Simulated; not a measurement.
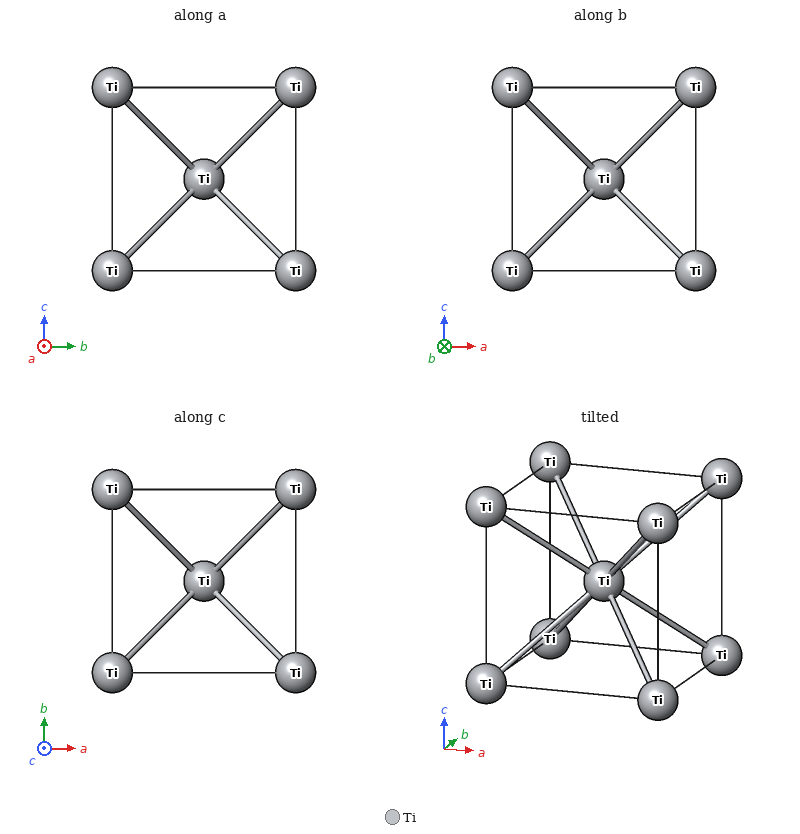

Structure drawing (ball-and-stick), viewed along the a axis, along the b axis, along the c axis and slightly off an axis. The wireframe shows the conventional unit cell.

Lattice parameters: a = 3.1242 Å, b = 3.1242 Å, c = 3.1242 Å, α = 90.000°, β = 90.000°, γ = 90.000°.

Put the structure into a CIF with its space group and independent sites.

```cif
data_structure
_symmetry_space_group_name_H-M 'I m -3 m'
_symmetry_Int_Tables_number 229
_cell_length_a 3.1242
_cell_length_b 3.1242
_cell_length_c 3.1242
_cell_angle_alpha 90.000
_cell_angle_beta 90.000
_cell_angle_gamma 90.000
_cell_volume 30.50
loop_
_atom_site_label
_atom_site_type_symbol
_atom_site_symmetry_multiplicity
_atom_site_Wyckoff_symbol
_atom_site_fract_x
_atom_site_fract_y
_atom_site_fract_z
_atom_site_occupancy
Ti1 Ti 2 a 0.0000 0.0000 0.0000 1
```

Provenance: a structure type filled with this element by a generator (whether the element takes this form wasn't checked). Earlier steps of the study may have refined or changed the cell and positions. It was run through an electronic-structure code as a DFT input.

At this level of theory the cell isn't at rest (compressed, at 17 GPa), so its distances can differ from those at equilibrium, the more so the softer the solid.

The PBE equation of state behind this took 1.9 s of wall time on one thread (processor not recorded). The program was a development build.
